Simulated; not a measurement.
ScPt3 (slab)

```
CELL_PARAMETERS angstrom
4.00476 0.00000 0.00000
0.00000 4.00476 0.00000
0.00000 0.00000 25.01191
ATOMIC_POSITIONS crystal
Pt 0.50000 0.00000 0.30295
Pt 0.00000 0.50000 0.30295
Sc 0.00000 0.00000 0.37768
Pt 0.50000 0.50000 0.37992
Pt 0.50000 0.00000 0.45976
Pt 0.00000 0.50000 0.45976
Sc 0.00000 0.00000 0.53967
Pt 0.50000 0.50000 0.53970
Pt 0.50000 0.00000 0.62016
Pt 0.00000 0.50000 0.62016
Sc 0.00000 0.00000 0.69881
Pt 0.50000 0.50000 0.69848
```

Built by placing these elements on a known structure type.

These are results of an electronic-structure code, DFT PBE, spin-orbit coupling, plane waves, PAW, not measurements.

Predict the valence pseudo-density and electron localisation function between the atoms.

Sc–Pt (2.83 Å): the density is about 0.26 e/Å³ at the midpoint, with its minimum of 0.22 e/Å³ about 1.2 Å from Sc; the ELF is about 0.25 at the midpoint: no localised pair shows between them.

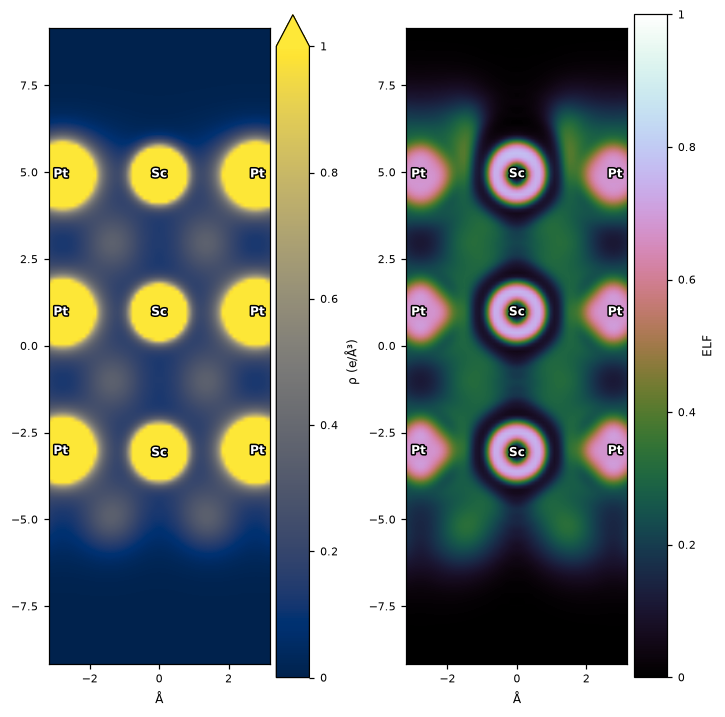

Computed valence pseudo-density and electron localisation function on the (11̄0) plane of the calculation cell, a cut from vacuum to vacuum, in this order. 

Core electrons are frozen (PAW), and the valence fields are smoothed inside the atomic spheres.

Time and hardware: the PBE single point with spin-orbit coupling behind this (12 atoms in its input) took 23 min on 4 threads of Arm Neoverse V1, with a peak memory of 7.6 GiB. Command: `dft run input.yaml --threads 4 --pin off --max-ram 10240MiB --backend cpu --events-out ev --progress --plain --runs-dir out`. The host was shared, and the program was a development build.
